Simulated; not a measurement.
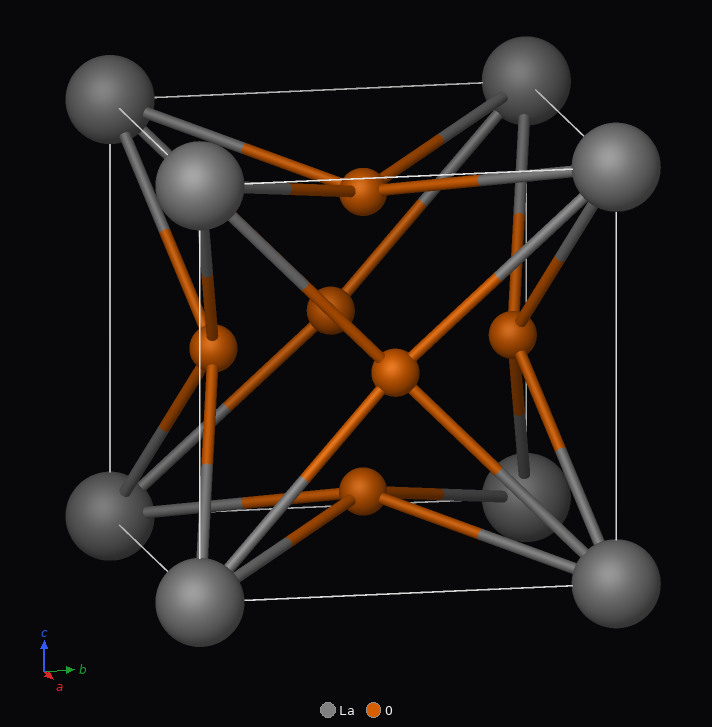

An orthographic ball-and-stick view of the structure, slightly off an axis. Atoms at the boundary of the conventional unit cell (the box) are drawn once for each face, edge or corner they touch. Cell: a = 4.69 Å, b = 4.69 Å, c = 4.69 Å, α = 90.00°, β = 90.00°, γ = 90.00°.

It goes back to a structure type filled with these elements by a generator (whether the compound takes this form wasn't checked). Earlier steps of the study may have refined or changed the cell and positions. The program was used for an electronic-structure calculation on it.

Explain the picture.

Answer. This is LaO6. Space group Pm-3m (No. 221), lattice primitive cubic. The cell has 7 atoms, namely 1 La, 6 O. La is surrounded by 24 O at about 3.4 Å. O is coordinated by four La and one O in a distorted square pyramidal arrangement (about 3.4 Å to La, 1.3 Å to O). The bonds build a three-dimensional framework.

Method: DFT PBE, scalar-relativistic, plane waves, PAW; wavefunction cutoff 420 eV, an 8×8×8 mesh of k-points, Gaussian smearing of 0.1 eV, no spin polarisation.

Is the electronic structure metallic or gapped?

Answer. No gap: in this calculation bands cross the Fermi level.

Give the Bader charge of each element.

Answer. La +2.07 e; O -0.34 e.

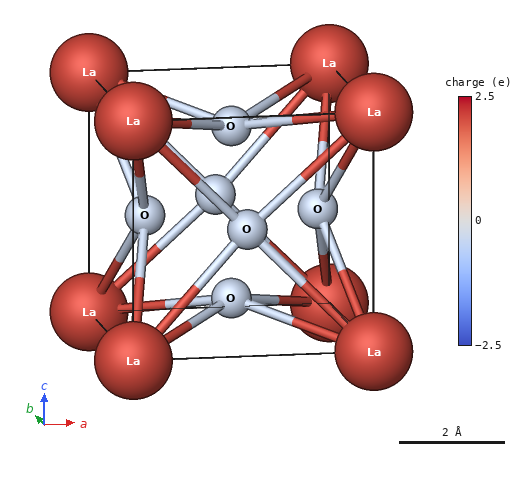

The atoms coloured by those charges. The run's cell of 7 atoms is drawn.

Is the structure relaxed at this level of theory?

Answer. Yes. The largest force is 0.01 eV/Å. The pressure is 0.0 GPa, close to zero.

The PBE single point behind this (7 atoms in its input) took 57 s on one thread of Arm Neoverse V1, with a peak memory of 0.47 GiB. Command: `dft run input.yaml --threads 1 --pin off --max-ram 2048MiB --backend cpu --events-out ev --progress --plain --runs-dir out`. The host was shared, so the time is rough. The program was a development build.
